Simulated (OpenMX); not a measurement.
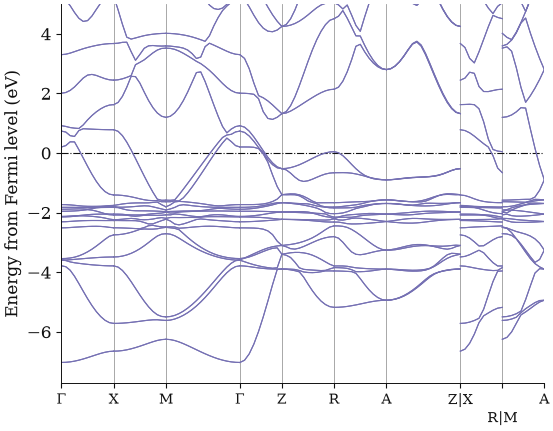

Band structure. Energies are counted from the Fermi level.

**What lattice type does the k path imply?**

A primitive tetragonal lattice: the path Γ–X–M–Γ–Z–R–A–Z|X–R|M–A runs through the special points of its Brillouin zone.

Calculation on CuSe, space group P4_2/mmc (No. 131), 4 atoms in the cell; a = 4.354 Å, c = 5.421 Å (tetragonal axes).

Level of theory: PBE, OpenMX 2013 PBE set, Cu6.0S-s3p2d2, Se7.0-s3p2d2, grid cutoff 500 Ry, non-collinear spin, zero start, spin-orbit coupling, 5×5×5 k mesh, Fermi-Dirac smearing of 0.05 eV; code OpenMX 3.8.5.

**Is there a gap at the Fermi level?**

A metal: 6 spinor bands cross the Fermi level along this path (the two partners of a degenerate pair count as two).

The basis of atomic orbitals isn't converged, which shifts gaps and empty levels. The k mesh is thin for a metal, so its Fermi level is uncertain. The cell was built from a pattern and not relaxed, so its bond lengths can be off.

Run time: the PBE band structure with spin-orbit coupling behind this (4 atoms in its input) took 7.1 min (wall time) on one thread of Arm Neoverse V2. The command was `openmx CuSe.dat -nt 1 > CuSe.std`. The host was shared with other jobs.
